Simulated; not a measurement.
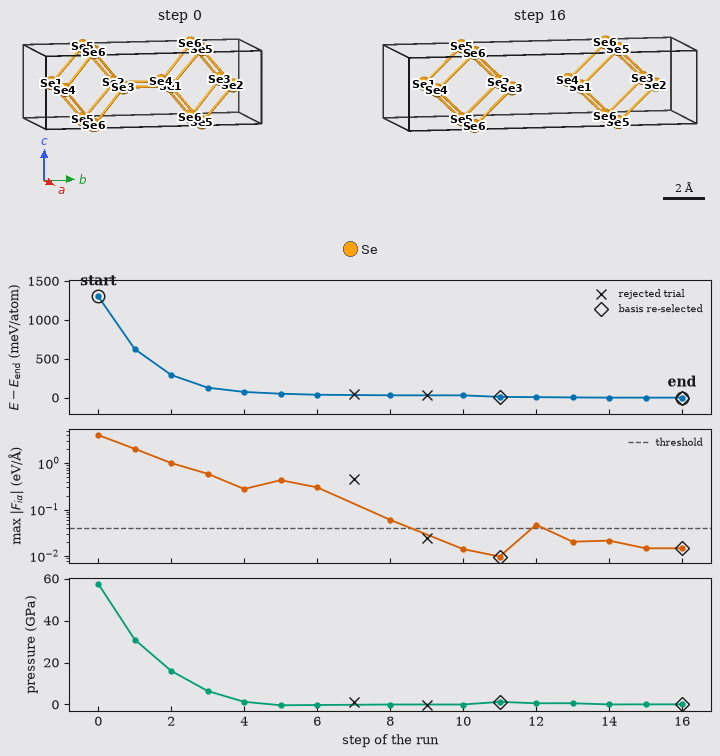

First and last geometry of a relaxation of solid Se (a generated structure, set up in Cmmm) (coarse preliminary run), with the history of the run. Style: ball-and-stick. Shown: the conventional cell (2 times the calculation's cell), slightly off an axis. Lengths and directions refer to the drawn axes.

Theory: DFT PBE, scalar-relativistic, plane waves, PAW. Settings: plane-wave cutoff 420 eV; k-point mesh 4 × 4 × 6; occupations gaussian; smearing width 0.1 eV; no spin polarisation; cell and atoms relaxed; force threshold 0.04 eV/Å; at most 70 steps.

**Read the history and describe the run.**

It converged. The largest moves relative to the cell, 0.27 Å, are those of Se1, Se2, Se3 and Se4. Se4 goes roughly along [−3 1 0]. Cell: a 5.160 → 5.848 Å (+13.3 %), b 11.005 → 14.701 Å (+33.6 %), c 3.667 → 3.662 Å (−0.1 %). Volume +51.2 %. Some distances before and after: Se1–Se2 3.259 → 4.579 Å, Se1–Se3 2.418 → 3.527 Å, Se1–Se4 2.186 → 2.919 Å, Se1–Se2 (another image) 3.110 → 3.823 Å. Near contacts open: Se1–Se3 (2.42 → 3.53 Å), Se2–Se4 (2.42 → 3.53 Å). Among the angles between lasting bonds that change: Se3–Se6–Se4 80.6° → 92.5°, Se6–Se4–Se6 99.4° → 87.5°, Se1–Se4–Se6 94.7° → 90.1°. The space group (tolerance 0.01 Å) goes from Cmmm (No. 65) to Pmmm (No. 47). The energy falls by 1302 meV per atom in 12 accepted moves (16 points after the start). The largest force component goes from 4 to 0.015 eV/Å. Pressure: 57.52 GPa at the start and 0.07 GPa at the end. The line search rejected the trial steps at points 7, 9 of the run, counted from 0. At 2 points the geometry stayed and the basis and grid were re-selected for the new cell (energy shift of 19.4 meV per atom at most each time).

Run time: the PBE cell relaxation behind this (6 atoms in its input) took 7.9 min of wall time on one thread of Intel Xeon at 2.5 GHz (Skylake/Cascade Lake), with a peak memory of 0.54 GiB. The command was `dft run input.yaml --threads 1 --pin off --max-ram 2560MiB --backend cpu --events-out ev --progress --plain --runs-dir out`. The host was shared, so the time is rough. The program was a development build.
